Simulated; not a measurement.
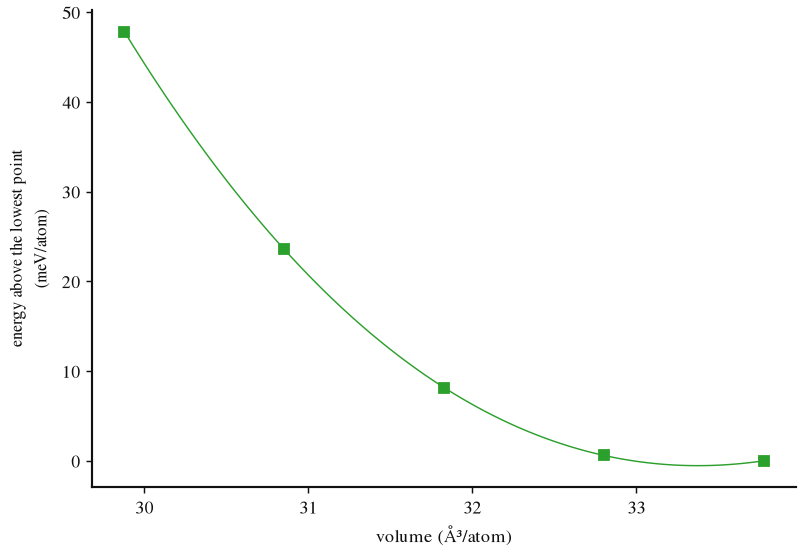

The picture above shows the energy above the lowest point against volume for Y, space group Fm-3m (No. 225) (one of a set of cubic test structures, which need not be the stable phase).

How it was computed, with a development build: equation of state of a cubic crystal from periodic Kohn-Sham density functional theory without spin, third-order Birch-Murnaghan fit to the free energies; pressure corrected for the finite basis. Level: r2SCAN.

- structure type: fcc
- atoms in cell: 1
- space group number: 225
- lattice centring: face-centred primitive
- k mesh: 12×12×12
- occupation method: Fermi–Dirac
- occupation width: 0.1 eV
- wave cutoff: 500 eV
- datasets: soft-1 PAW
- density tolerance: 1e−07 eV
- bands: 10
- density cutoff ratio: 4
- search for lower states: default

Question: What equilibrium volume and bulk modulus follow from the curve?

Answer: A third-order Birch–Murnaghan fit gives V0 = 33.37 Å³/atom, B0 = 36.5 GPa and B′ = 3.1.

Keep in mind: cubic model structure, not the ambient form.
